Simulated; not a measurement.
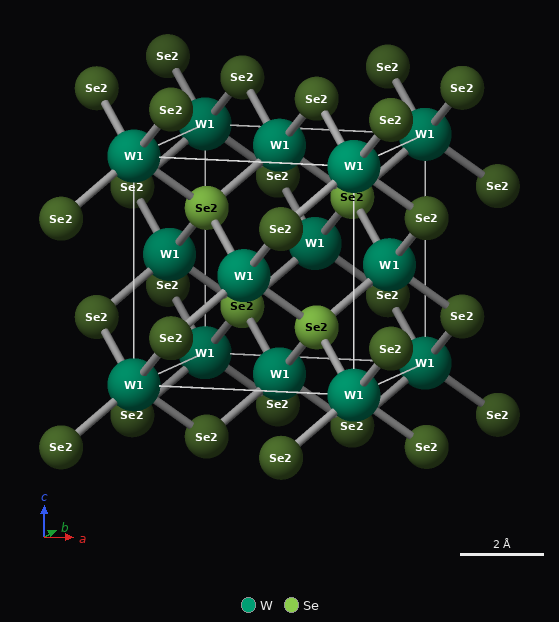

Fig. 1: The structure as given in the input (ball-and-stick view of the cell 4 times as large as that of the calculation, set on its symmetry axes, seen slightly off an axis; neighbours outside the cell are drawn fainter; atoms are numbered from 1 in the order of the input). An atom can appear more than once, as a periodic image.

## What a change does: single-point calculation on WSe

System: WSe (F-43m, 2 atoms in the cell).
Method of run A: DFT PBEsol, scalar-relativistic, plane waves, PAW, spin-polarised.

The structure was built on a prototype by a generator; it need not be a known phase. Text and figures count atoms from 1; the logs count them from 0 in places.

## Input, run A
```yaml
crystal:
  lattice:
    - [0.0, 2.7923343792, 2.7923343792]
    - [2.7923343792, 0.0, 2.7923343792]
    - [2.7923343792, 2.7923343792, 0.0]
  atoms:
    - { symbol: W, position: [0.0, 0.0, 0.0], spin: 2.5 }
    - { symbol: Se, position: [0.25, 0.25, 0.25] }
basis:
  ecutwfc: 420
kpoints:
  mp_grid: { grid: [14, 14, 14] }
hamiltonian:
  xc: pbesol
scf:
  occupations: { method: gaussian, width: 0.1 }
  lower_state_search: "off"
output:
  forces: true
  stress: true
  eigenvalues: true
  populations: true
magnetization:
  spin_polarized: true
```

Command:
```bash
dft run input.yaml --threads 1 --pin off --max-ram 2560MiB --backend cpu --events-out ev --progress --plain --runs-dir out
```

Hardware: 1 thread of Intel Xeon @ 2.50GHz (Skylake/Cascade Lake), 189 GiB of memory available, shared host.

## Output, shortened to warnings, some set-up lines, iterations and results (run A)
```
WARN: the starting moments were not kept: the SCF closed with an absolute magnetisation of 1.1e-5 μB, where they sum to 2.5 μB in size (1 site). That is at most 0.1 of that sum. Measured as dr2_m measures the in/out step, that magnetisation stands 2.4e-11 eV from none, at or under the dr2_threshold of 1.0e-7 eV: it is no larger than a step whose dr2_m would equal this threshold. The system may …
Basis set: ecut = 420 eV, 869 PW (Γ), exchange–correlation on 54×54×54 points (8 copies of the dense FFT grid, shifted against one another)
Symmetry: 24 space group operations
k-points: 104 of 2744 (time reversal used)
Initial density: superposition of atomic densities (chi_scale 0.1, normalization cell)
[...]
SCF iter   1: F=—  HF=-15678.438296 eV  |F-HF|=—  |Δ(HF+E_count)|=         —  Δρ=5.58e-2 (↑5.44e-2 ↓5.58e-2)  dr2=3.69e-1  dr2_m=1.09e0  M=1.375 μB ∫|m|=1.441 μB  β_m=0.30  …
SCF iter   2: F=—  HF=-15678.568759 eV  |F-HF|=—  |Δ(HF+E_count)|=   1.30e-1  Δρ=4.07e-2 (↑3.98e-2 ↓4.07e-2)  dr2=2.33e-1  dr2_m=5.75e-1  M=1.327 μB ∫|m|=1.389 μB  β_m=0.30  …
SCF iter   3: F=—  HF=-15678.593943 eV  |F-HF|=—  |Δ(HF+E_count)|=   2.52e-2  Δρ=2.76e-2 (↑2.76e-2 ↓2.76e-2)  dr2=7.15e-3  dr2_m=3.03e-1  M=1.291 μB ∫|m|=1.348 μB  β_m=0.30  …
SCF iter   4: F=—  HF=-15678.639940 eV  |F-HF|=—  |Δ(HF+E_count)|=   4.60e-2  Δρ=2.03e-2 (↑2.03e-2 ↓2.02e-2)  dr2=4.95e-3  dr2_m=1.62e-1  M=1.257 μB ∫|m|=1.313 μB  β_m=0.30  …
SCF iter   5: F=—  HF=-15678.665072 eV  |F-HF|=—  |Δ(HF+E_count)|=   2.51e-2  Δρ=1.48e-2 (↑1.48e-2 ↓1.48e-2)  dr2=2.86e-4  dr2_m=8.73e-2  M=1.227 μB ∫|m|=1.281 μB  β_m=0.30  …
[... 17 lines ...]
SCF iter  23: F=-15678.708781 eV  HF=-15678.708781 eV  |F-HF|=1.01e-8  |Δ(HF+E_count)|=   1.16e-6  Δρ=5.40e-6 (↑3.83e-6 ↓5.40e-6)  dr2=3.68e-8  dr2_m=2.57e-9  M=-0.001 μB …
SCF iter  24: F=-15678.708781 eV  HF=-15678.708781 eV  |F-HF|=6.33e-10  |Δ(HF+E_count)|=   3.90e-9  Δρ=3.75e-6 (↑2.36e-6 ↓3.75e-6)  dr2=8.91e-9  dr2_m=2.32e-9  M=-0.001 μB …
SCF iter  25: F=-15678.708781 eV  HF=-15678.708781 eV  |F-HF|=8.51e-10  |Δ(HF+E_count)|=   2.32e-8  Δρ=5.53e-7 (↑5.07e-7 ↓5.53e-7)  dr2=5.81e-10  dr2_m=4.35e-11  M=-0.000 μB …
SCF iter  26: F=-15678.708781 eV  HF=-15678.708781 eV  |F-HF|=9.09e-12  |Δ(HF+E_count)|=  1.82e-11  Δρ=1.35e-7 (↑1.29e-7 ↓1.35e-7)  dr2=3.87e-11  dr2_m=9.81e-13  M=-0.000 μB …
SCF 1 converged in 26 iterations: F = -15678.708781 eV  dr2 = 3.87e-11
SCF converged after 26 iterations
Magnetization: -0.0000 μB (15.0000 up, 15.0000 down)
Absolute magnetization: 0.0000 μB (∫|ρ↑−ρ↓|, with the PAW one-centre terms)
Spin contamination: 0.0000 ħ² per cell (⟨S²⟩ above its minimum at these occupations)
Per-site moments (μB) at R_I (Å): [(-6.366308649809841e-6, 0.9975209096522383), (2.5009625407195594e-7, 0.9975209096522383)]
Free energy (F): -15678.708781 eV
Harris-Foulkes:  -15678.708781 eV  (|F-HF|=9.09e-12)
Internal energy: -15678.694925 eV  (E = F + TS)
E sigma→0 (E₀):  -15678.701853 eV
Entropy (-TS):   -0.013857 eV (-6.928 meV/atom)
Fermi energy:    13.052932 eV
--- Per-component energies (eV) ---
  E_band       = -540.350795
  E_kinetic    = 571.563628
  E_local      = -3437.814857  (includes V_loc(G=0)·N_el)
  E_nonlocal   = -584.257714
  E_hartree    = 1579.345497
  E_xc         = -367.089937
  E_vxc        = -335.011226  (∫ρ·V_xc dr)
  E_paw        = -10306.790700  (= ΣΔE_a)
  E_vpaw       = 86.479101  (= ΣTr[D̂ρ^β])
  E_aug_tail   = -0.000659  (compensation charges beyond the density's cutoff)
  E_ewald      = -3134.880424
  E_core_change = 1.230243  (= ΣΔE_core)
  E_smearing   = -0.013857  (= −TS)
  E_closure    = 0.000000  (closes the sum)
  Σ components = -15678.708781   (vs F -15678.708781, Δ=0.00e0)
--- Forces (eV/Å), atoms counted from 1 ---
  atom   1  W      0.00000000    -0.00000000     0.00000000
  atom   2  Se    -0.00000000     0.00000000    -0.00000000
  max |Σ_I F_I| component: 5.32e-17 eV/Å
--- Stress (GPa, compression-positive) ---
       -0.002183      -0.000000       0.000000
       -0.000000      -0.002183      -0.000000
        0.000000      -0.000000      -0.002183
  P = ⅓ Tr σ = -0.0022 GPa (-0.022 kbar)
--- Löwdin populations: 2 sites ---
  site symbol       q [e]    m [muB]
     0      W     13.9102    -0.0000
     1     Se     15.8753     0.0000
  spilling = 0.007151 (of n_electrons = 30.000000)
```

For run B the input was changed thus:
```diff
-  ecutwfc: 420
+  ecutwfc: 500
-  xc: pbesol
+  xc: r2scan
```

How does run B compare with run A?

The total energies belong to different methods, so their difference says nothing on which is more stable or more accurate. The net moment of the cell goes from 0.00 to 1.31 μB. The pressure goes from 0.00 to 4.58 GPa. The functional changes from PBEsol to r2SCAN. The SCF takes 16 iterations against 26. The plane waves at Γ go from 869 to 1067.

## Output, shortened to warnings, some set-up lines, iterations and results (run B)
```
Basis set: ecut = 500 eV, 1067 PW (Γ), exchange–correlation on 120×120×120 points (64 copies of the dense FFT grid, shifted against one another)
Symmetry: 24 space group operations
k-points: 104 of 2744 (time reversal used)
Initial density: superposition of atomic densities (chi_scale 0.1, normalization cell)
[...]
SCF iter   1: F=-15873.374802 eV  HF=-15872.838005 eV  |F-HF|=5.37e-1  |Δ(HF+E_count)|=         —  Δρ=5.40e-2 (↑5.01e-2 ↓5.40e-2)  dr2=4.05e-1  dr2_τ=1.18e-1  dr2_m=9.62e-1  …
SCF iter   2: F=-15873.446536 eV  HF=-15873.166334 eV  |F-HF|=2.80e-1  |Δ(HF+E_count)|=   3.28e-1  Δρ=3.95e-2 (↑3.75e-2 ↓3.95e-2)  dr2=2.60e-1  dr2_τ=1.41e-2  dr2_m=5.15e-1  …
SCF iter   3: F=-15873.497279 eV  HF=-15873.339073 eV  |F-HF|=1.58e-1  |Δ(HF+E_count)|=   1.73e-1  Δρ=2.68e-2 (↑2.68e-2 ↓2.64e-2)  dr2=9.31e-3  dr2_τ=7.55e-3  dr2_m=2.80e-1  …
SCF iter   4: F=-15873.513096 eV  HF=-15873.422726 eV  |F-HF|=9.04e-2  |Δ(HF+E_count)|=   8.37e-2  Δρ=2.00e-2 (↑2.00e-2 ↓1.93e-2)  dr2=6.15e-3  dr2_τ=3.75e-3  dr2_m=1.52e-1  …
SCF iter   5: F=-15873.521575 eV  HF=-15873.473008 eV  |F-HF|=4.86e-2  |Δ(HF+E_count)|=   5.03e-2  Δρ=1.47e-2 (↑1.47e-2 ↓1.42e-2)  dr2=9.27e-4  dr2_τ=2.01e-3  dr2_m=8.32e-2  …
[... 7 lines ...]
SCF iter  13: F=-15873.538222 eV  HF=-15873.538217 eV  |F-HF|=5.09e-6  |Δ(HF+E_count)|=   9.08e-7  Δρ=1.53e-5 (↑1.18e-5 ↓1.53e-5)  dr2=3.44e-7  dr2_τ=4.76e-9  dr2_m=1.50e-8  …
SCF iter  14: F=-15873.538222 eV  HF=-15873.538218 eV  |F-HF|=4.44e-6  |Δ(HF+E_count)|=   9.79e-7  Δρ=9.23e-6 (↑9.23e-6 ↓6.67e-6)  dr2=5.00e-8  dr2_τ=3.09e-9  dr2_m=3.33e-9  …
SCF iter  15: F=-15873.538222 eV  HF=-15873.538221 eV  |F-HF|=1.06e-6  |Δ(HF+E_count)|=   3.57e-6  Δρ=5.29e-6 (↑5.29e-6 ↓4.70e-6)  dr2=2.60e-8  dr2_τ=4.94e-10  dr2_m=3.72e-10 …
SCF iter  16: F=-15873.538223 eV  HF=-15873.538223 eV  |F-HF|=1.43e-9  |Δ(HF+E_count)|=   1.11e-6  Δρ=2.18e-6 (↑1.70e-6 ↓2.18e-6)  dr2=5.77e-9  dr2_τ=6.95e-11  dr2_m=2.86e-10 …
SCF 1 converged in 16 iterations: F = -15873.538223 eV  dr2 = 5.77e-9
this state was not tested for a lower state beside it, because the mixer in use, unlike msr1, does not test its closes by its own steps (another_mixer; see scf.mixing.algorithm and scf.lower_state_search)
SCF converged after 16 iterations
Magnetization: 1.3133 μB (15.6567 up, 14.3433 down)
Absolute magnetization: 1.3906 μB (∫|ρ↑−ρ↓|, with the PAW one-centre terms)
Spin contamination: 0.0250 ħ² per cell (⟨S²⟩ above its minimum at these occupations)
Per-site moments (μB) at R_I (Å): [(0.819547043636002, 0.9975209096522383), (-0.007638998873559002, 0.9975209096522383)]
Free energy (F): -15873.538223 eV
Harris-Foulkes:  -15873.538223 eV  (|F-HF|=1.43e-9)
Internal energy: -15873.530838 eV  (E = F + TS)
E sigma→0 (E₀):  -15873.534530 eV
Entropy (-TS):   -0.007385 eV (-3.692 meV/atom)
Fermi energy:    13.305981 eV
--- Per-component energies (eV) ---
  E_band       = -562.683752
  E_kinetic    = 573.439269
  E_local      = -3436.034120  (includes V_loc(G=0)·N_el)
  E_nonlocal   = -588.585272
  E_hartree    = 1582.735549
  E_xc         = -346.592278
  E_vxc        = -365.097956  (∫ρ·V_xc dr)
  E_paw        = -10521.260583  (= ΣΔE_a)
  E_vpaw       = 69.275160  (= ΣTr[D̂ρ^β])
  E_aug_tail   = -0.000260  (compensation charges beyond the density's cutoff)
  E_vtau       = 18.849218  (kinetic-family band-sum trace: ∫τ·v_τ [+ j·A + Jᵃ·Aᵃ] dr)
  E_ewald      = -3134.880424
  E_core_change = -2.352719  (= ΣΔE_core)
  E_smearing   = -0.007385  (= −TS)
  E_closure    = 0.000000  (closes the sum)
  Σ components = -15873.538223   (vs F -15873.538223, Δ=0.00e0)
--- Forces (eV/Å), atoms counted from 1 ---
  atom   1  W     -0.00000000     0.00000000     0.00000000
  atom   2  Se    -0.00000000     0.00000000     0.00000000
  max |Σ_I F_I| component: 1.53e-16 eV/Å
--- Stress (GPa, compression-positive) ---
        4.577593      -0.000000       0.000000
       -0.000000       4.577593      -0.000000
        0.000000      -0.000000       4.577593
  P = ⅓ Tr σ = 4.5776 GPa (45.776 kbar)
--- Löwdin populations: 2 sites ---
  site symbol       q [e]    m [muB]
     0      W     13.8194     1.3351
     1     Se     15.9604    -0.0567
  spilling = 0.007339 (of n_electrons = 30.000000)
```

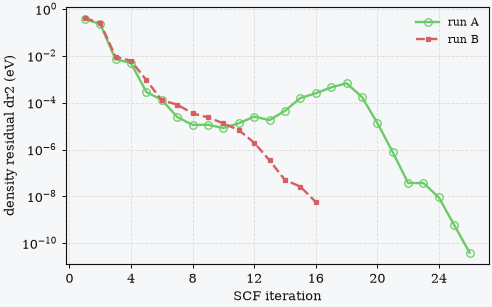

Fig. 2: Convergence of the two runs: density residual dr2 against the SCF iteration. Run A takes 26 iterations in all, and run B takes 16.

## The two runs side by side

| quantity | run A | run B |
| --- | --- | --- |
| outcome | converged | converged |
| free energy per atom (eV) | −7839.3544 | −7936.7691 |
| energy per atom, smearing taken to zero (eV) | −7839.3509 | −7936.7673 |
| gap on the mesh (eV) | 0.00 | 0.00 |
| net moment of the cell (μB) | 0.00 | 1.31 |
| absolute moment of the cell (μB) | 0.00 | 1.39 |
| pressure (GPa) | 0.00 | 4.58 |
| largest force (eV/Å) | 0.000 | 0.000 |
| SCF iterations | 26 | 16 |
| irreducible k-points | 104 | 104 |
| plane waves at Γ | 869 | 1067 |
| wall time (shared host) | 97 s | 98 s |

For both runs: Spin–orbit coupling is left out, which matters for W. For run A: Warnings: starting moments were lost or changed. For run B: The electronic state found may not be the lowest one. Warnings: no lower state was ruled out.
